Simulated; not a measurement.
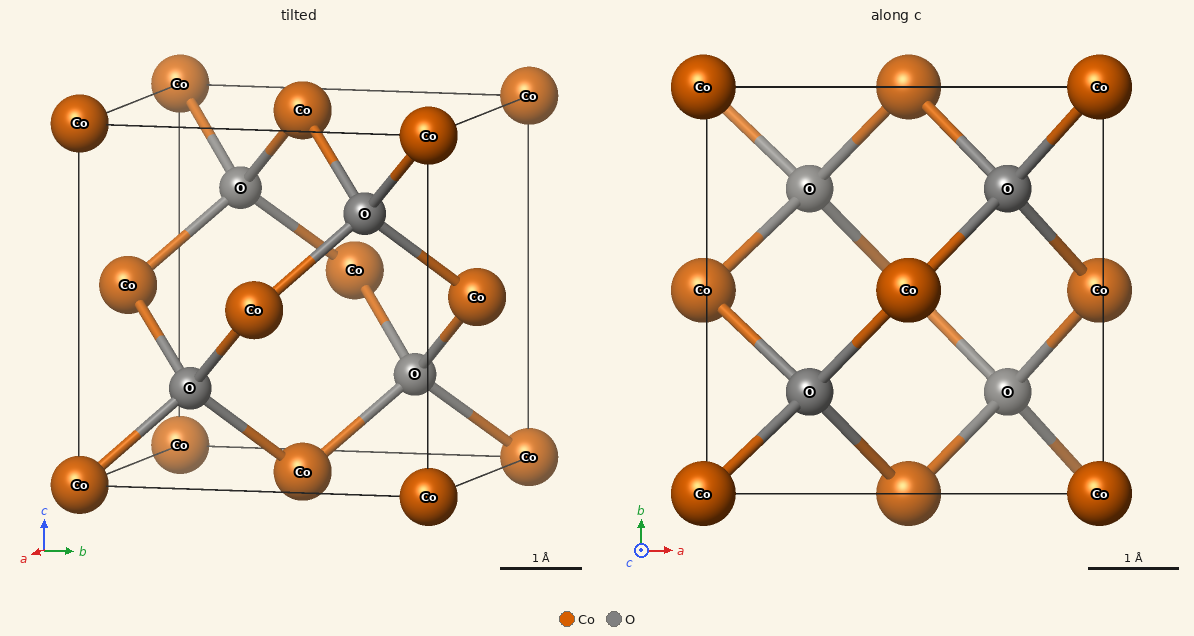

Drawn in the ball-and-stick manner and seen slightly off an axis and along the c axis. Atoms at the boundary of the drawn cell (a repeat of the simulation cell) (the box) are drawn once for each face, edge or corner they touch. Cell: a = 4.42 Å, b = 4.53 Å, c = 4.53 Å, α = 90.00°, β = 90.00°, γ = 90.00°.

The model was built from a structure type filled with these elements by a generator (whether the compound takes this form wasn't checked). The cell was then strained or its atoms displaced on purpose. A calculation with the program used it as input.

Give a description of the structure.

Answer. Its composition is CoO. Strictly the space group is Pmm2 (No. 25, within 0.01 Å). It is a distorted form of a face-centred cubic structure, space group F-43m (No. 216) within 0.25 Å: zinc blende (sphalerite type). The cell has 8 atoms, namely 4 Co, 4 O. Each Co atom is coordinated by four O in a tetrahedral arrangement at about 1.9 to 2.0 Å. The coordination shell of O holds four Co in a tetrahedral arrangement at about 1.9 to 2.0 Å. The bonds build a three-dimensional framework.

Electronic-structure method: DFT PBE, scalar-relativistic, plane waves, PAW. Parameters: a plane-wave cutoff of 420 eV, k-points about 0.33 Å⁻¹ apart, Gaussian smearing of 0.05 eV, collinear spins.

Which atoms carry magnetic moments in this run, and how do they order?

Answer. The state reached is antiferromagnetic. Sizes: Co 2.0 μB; net moment 0.0 μB in the run's cell of 4 atoms.

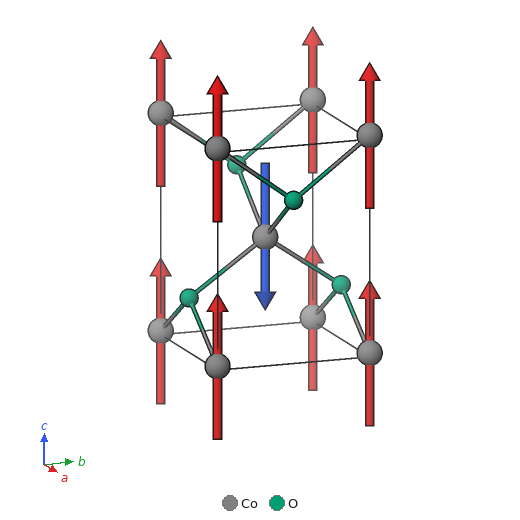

Site moments above 0.25 μB as arrows, small induced ones on non-metal atoms left out (red along the largest or up, blue against, purple across). The run's cell of 4 atoms is drawn in a reduced setting, so axes and origin can differ from the first picture.

Classify it as metallic or gapped, with the value.

Answer. No gap: in this calculation bands cross the Fermi level.

Do the forces and the stress vanish for this geometry?

Answer. No. The largest force is 0.76 eV/Å, on Co. The pressure is 0.0 GPa, close to zero. The stress isn't hydrostatic: its largest component is 2.5 GPa in size.

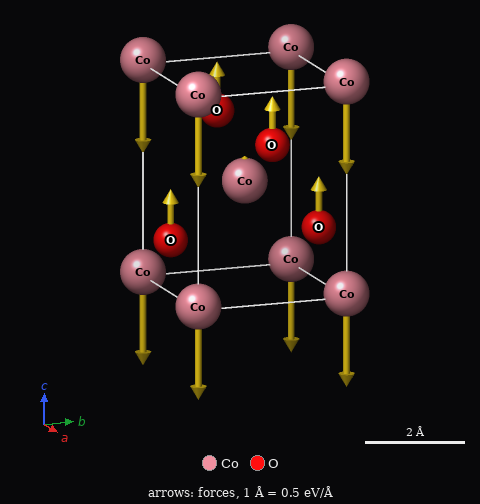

The forces as arrows. The run's cell of 4 atoms is drawn in a reduced setting, so axes and origin can differ from the first picture.

Run time: the PBE single point behind this (4 atoms in its input) took 30 s on 2 threads of Arm Neoverse V2, with a peak memory of 0.65 GiB. Command: `dft run input.yaml --threads 2 --pin off --max-ram 2662MiB --backend cpu --events-out ev --progress --plain --runs-dir out`. The host was shared, so the time is rough. The program was a development build.
